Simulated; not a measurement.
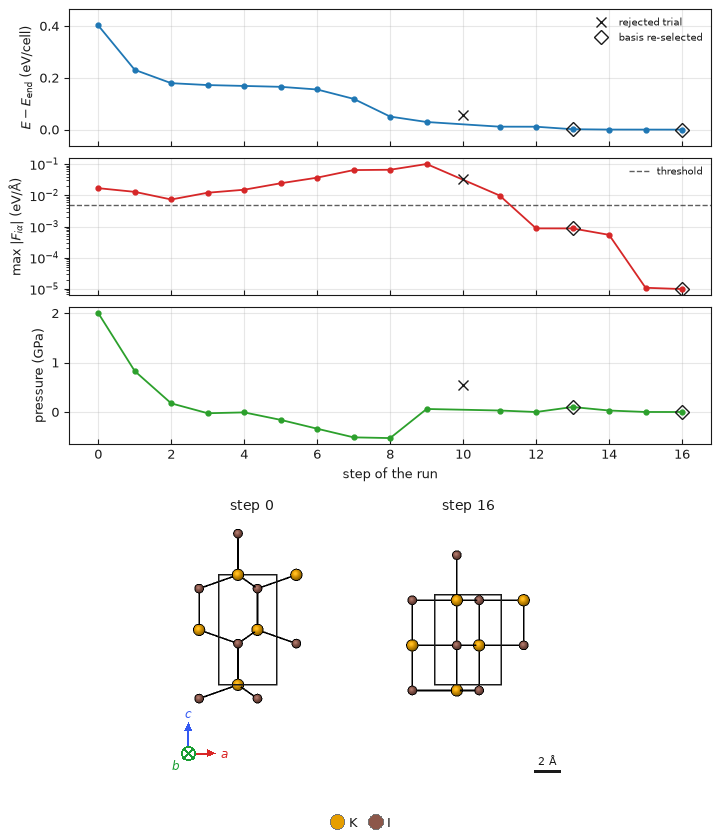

First and last geometry of a relaxation of a crystal of KI (built on the wurtzite type), with the history of the run. The picture is a ball-and-stick view of the cell of the calculation, seen along the b axis.

The calculation used DFT, PBE, plane waves, PAW. Set-up: plane-wave cutoff 420 eV; k-point mesh 6 × 6 × 4; occupations fermi dirac; smearing width 0.02 eV; no spin polarisation; cell and atoms relaxed; force threshold 0.005 eV/Å.

Read the history and describe the run.

Answer. It converged. Over 13 accepted moves (16 points after the start) the energy falls by 0.402 eV per cell of the calculation. Largest force component: 0.017 eV/Å at the start, under 0.0001 eV/Å at the end. The pressure goes from 2.00 to 0.00 GPa. The line search rejected the trial step at point 10 of the run, counted from 0. The SCF was repeated twice at an unchanged geometry on a basis and grid sized afresh for the cell, which shifted the energy by 9.7 meV per cell of the calculation at most. The largest moves relative to the cell, 0.44 Å, are those of K and I atoms. By element the largest moves are I 0.44 Å, K 0.44 Å. The drawn cell changes as follows: a = b 5.314 → 6.091 Å (+14.6 %), c 8.678 → 7.118 Å (−18.0 %); the volume changes by +7.7 %. Among the contacts that change: I–K 5.424 → 3.559 Å, I–K 3.254 → 3.559 Å, I–K 3.254 → 3.517 Å. New near contacts form, among them: I–K (5.42 → 3.56 Å). Among the angles between lasting bonds that change: K–I–K 109.5° → 90.0°, I–K–I 109.5° → 90.0°, K–I–K 109.5° → 120.0°. The space group (tolerance 0.01 Å) goes from P6_3mc (No. 186) to P6_3/mmc (No. 194).

Cost: the PBE relaxation behind this (4 atoms in its input) took 86 s (wall time) on 2 threads of Arm Neoverse V1, with a peak memory of 0.49 GiB. The command was `dft run input.yaml --threads 2 --pin off --max-ram 2211MiB --backend cpu --events-out ev --progress --plain --runs-dir out`. The host was shared, so the time is rough. The program was a development build.
